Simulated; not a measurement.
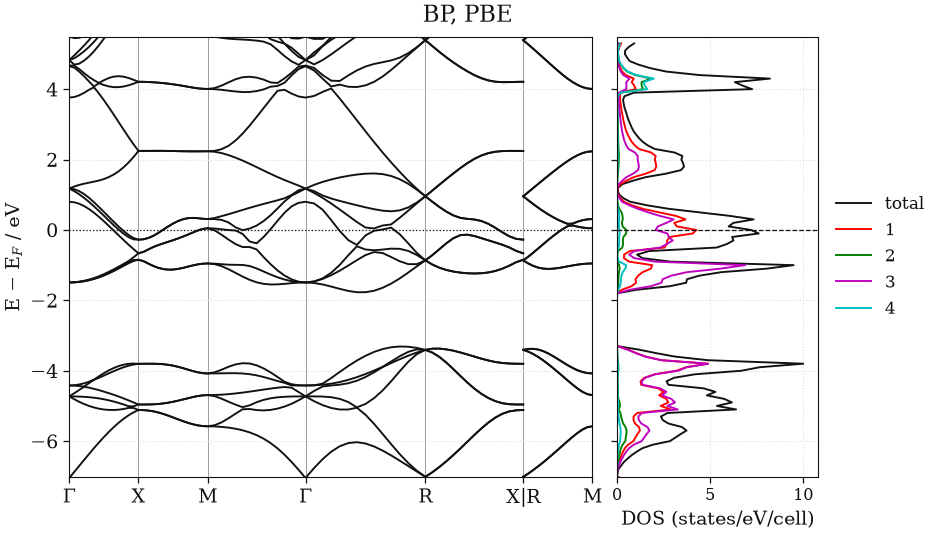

Band structure and density of states. Energies are counted from the Fermi level. The partial curves are projected on Löwdin-orthogonalised atomic shells.

Structure: BP, space group P4_132, 8 atoms in the cell.

Method: DFT PBE, scalar-relativistic, plane waves, PAW, no spin polarisation, 8×8×8 k mesh, Gaussian smearing of 0.1 eV.

### The numbered curves are projections. Which is which? The candidates: B 2p, B 2s, P 3p, P 3s.

1 is B 2p; 2 is B 2s; 3 is P 3p; 4 is P 3s.

### Is there a gap at the Fermi level?

A metal: 4 bands cross the Fermi level along this path.

The structure is an invented one, so it need not be a known or stable phase.

Cost: the PBE single point behind this (8 atoms in its input) needed 3.5 min of wall time on one thread of Arm Neoverse V1, with a peak memory of 0.51 GiB. The host was shared, so the time is rough. The program was a development build.
